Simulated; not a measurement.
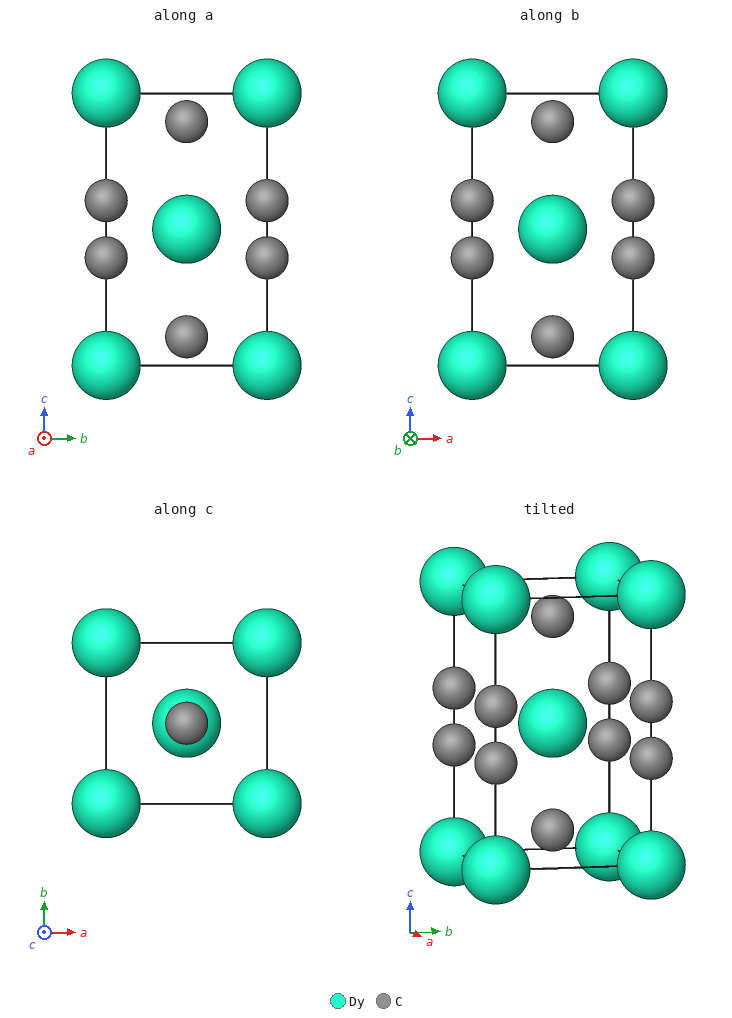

We look at a spheres-only model of the crystal along the a axis, along the b axis, along the c axis and slightly off an axis. Atoms at the boundary of the conventional unit cell (the box) are drawn once for each face, edge or corner they touch.

Lattice parameters: a = 3.6689 Å, b = 3.6689 Å, c = 6.2097 Å, α = 90.000°, β = 90.000°, γ = 90.000°.

Question: Put the structure into a CIF with its space group and independent sites, with free fractional coordinates to two decimals.

Answer:
```cif
data_structure
_symmetry_space_group_name_H-M 'I 4/m m m'
_symmetry_Int_Tables_number 139
_cell_length_a 3.6689
_cell_length_b 3.6689
_cell_length_c 6.2097
_cell_angle_alpha 90.000
_cell_angle_beta 90.000
_cell_angle_gamma 90.000
_cell_volume 83.59
loop_
_atom_site_label
_atom_site_type_symbol
_atom_site_symmetry_multiplicity
_atom_site_Wyckoff_symbol
_atom_site_fract_x
_atom_site_fract_y
_atom_site_fract_z
_atom_site_occupancy
Dy1 Dy 2 a 0.00 0.00 0.00 1
C1 C 4 e 0.00 0.00 0.39 1
```

Source of the structure: a structure type filled with these elements by a generator (whether the compound takes this form wasn't checked). The cell was then strained or its atoms displaced on purpose. It was set up as input for a calculation with the program.

Timing: the PBEsol fixed-volume relaxation behind this (3 atoms in its input) was stopped at its time limit after 48 s of wall time on 4 threads (processor not recorded). The program was a development build.
